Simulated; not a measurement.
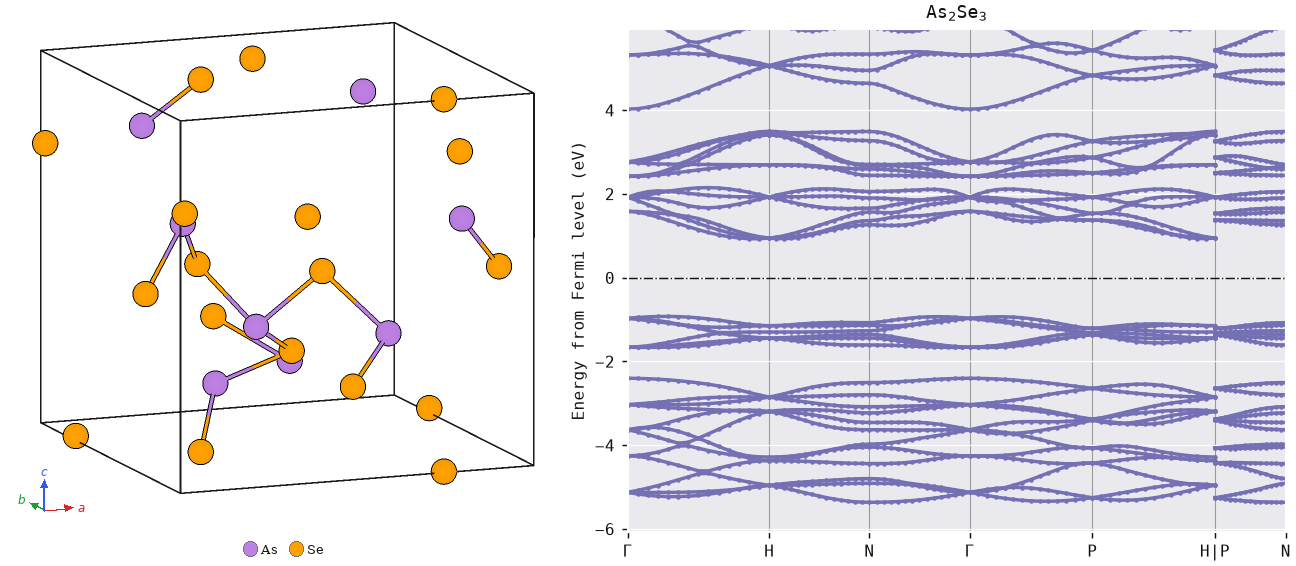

Band structure, beside the structure. Energies are counted from the Fermi level.

This input was run:

```
crystal:
  lattice:
    - [-5.088162801, 5.088162801, 5.088162801]
    - [5.088162801, -5.088162801, 5.088162801]
    - [5.088162801, 5.088162801, -5.088162801]
  atoms:
    - { symbol: As, position: [0.7076376805, 0.7076376805, 0.7076376805] }
    - { symbol: As, position: [0.5, 0.0, 0.7923623195] }
    - { symbol: As, position: [0.0, 0.7923623195, 0.5] }
    - { symbol: As, position: [0.7923623195, 0.5, 0.0] }
    - { symbol: Se, position: [0.7621857099, 0.0121857099, 0.75] }
    - { symbol: Se, position: [0.0121857099, 0.75, 0.7621857099] }
    - { symbol: Se, position: [0.75, 0.7621857099, 0.0121857099] }
    - { symbol: Se, position: [0.25, 0.7378142901, 0.4878142901] }
    - { symbol: Se, position: [0.4878142901, 0.25, 0.7378142901] }
    - { symbol: Se, position: [0.7378142901, 0.4878142901, 0.25] }
basis:
  ecutwfc: 420
kpoints:
  mp_grid: { grid: [4, 4, 4] }
  band_path:
    path:
      - [[0.0, 0.0, 0.0], [0.5, -0.5, 0.5], [0.0, 0.0, 0.5], [0.0, 0.0, 0.0], [0.25, 0.25, 0.25], [0.5, -0.5, 0.5]]
      - [[0.25, 0.25, 0.25], [0.0, 0.0, 0.5]]
    npoints: 14
hamiltonian:
  xc: pbe
scf:
  occupations: { method: gaussian, width: 0.02 }
  n_extra_bands: 25
output:
  forces: true
  stress: true
  eigenvalues: true
  populations: true
  dos: { projected: true, de: 0.02, nscf_kmesh: { grid: [6, 6, 6] } }
  bader: true
  write_density: true
  write_potential: true
  elf: true
  volumetric_format: npy
```

Command:
```bash
dft run input.yaml --threads 1 --pin off --max-ram 2560MiB --backend cpu --events-out ev --progress --plain --runs-dir out
```

> What does the band structure say about the gap?

A semiconductor. The gap along this path is 1.85 eV and indirect, from the valence-band top between Γ and H to the conduction-band bottom between Γ and H; the smallest direct gap is 2.03 eV, between Γ and H.

> What are the direct gaps at N, H and P?

The direct gaps are 2.34 eV at N, 2.09 eV at H and 2.58 eV at P.

The structure is an invented one, so it need not be a known or stable phase.

The PBE single point behind this (10 atoms in its input) took 10 min (wall time) on one thread of Arm Neoverse V1, with a peak memory of 1.5 GiB. The host was shared, so the time is rough. The program was a development build.
